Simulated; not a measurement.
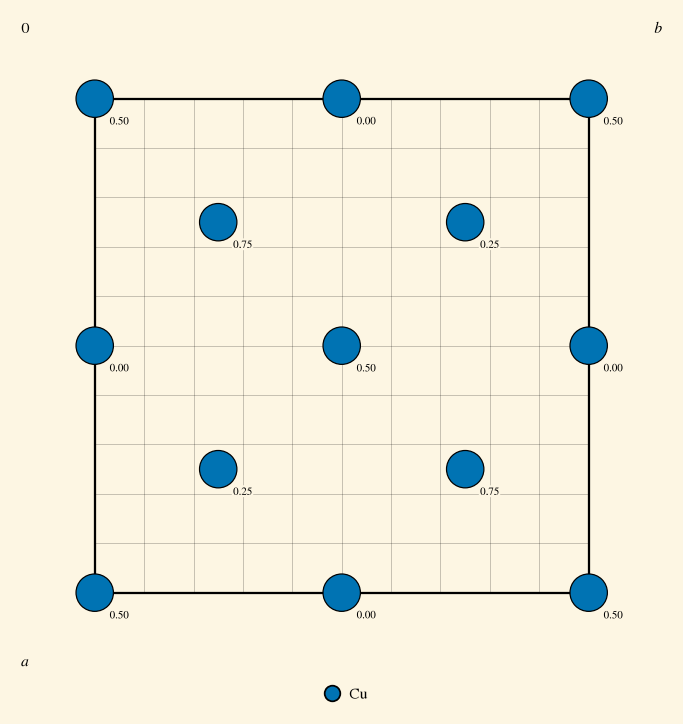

Plan of a unit cell projected along c (a down the page, b across); the numbers are heights as fractions of c, and atoms on the cell's edges are repeated. The grid marks tenths of a and b. Source: the input geometry of an electronic-structure calculation (not necessarily at equilibrium); the starting structure was generated, so it need not be a known form of this composition. The drawing is computed from the coordinates (standard cell, symmetry found to 0.002 Å).

a = 5.249 Å, b = 5.249 Å, c = 5.249 Å, α = 90.00°, β = 90.00°, γ = 90.00°.

### What does the cell contain?

8 Cu: Cu, Z = 8.

### Give the fractional coordinates of all atoms, to two places.

| atom | x | y | z |
| --- | --- | --- | --- |
| Cu | 0.75 | 0.75 | 0.75 |
| Cu | 0.00 | 0.50 | 0.00 |
| Cu | 0.75 | 0.25 | 0.25 |
| Cu | 0.00 | 0.00 | 0.50 |
| Cu | 0.25 | 0.75 | 0.25 |
| Cu | 0.50 | 0.50 | 0.50 |
| Cu | 0.25 | 0.25 | 0.75 |
| Cu | 0.50 | 0.00 | 0.00 |

Timing: the calculation behind this (2 atoms in its input) needed 13 s of wall time on one thread of Intel Xeon Platinum 8259CL (Skylake/Cascade Lake). The host was shared, and the program was a development build.
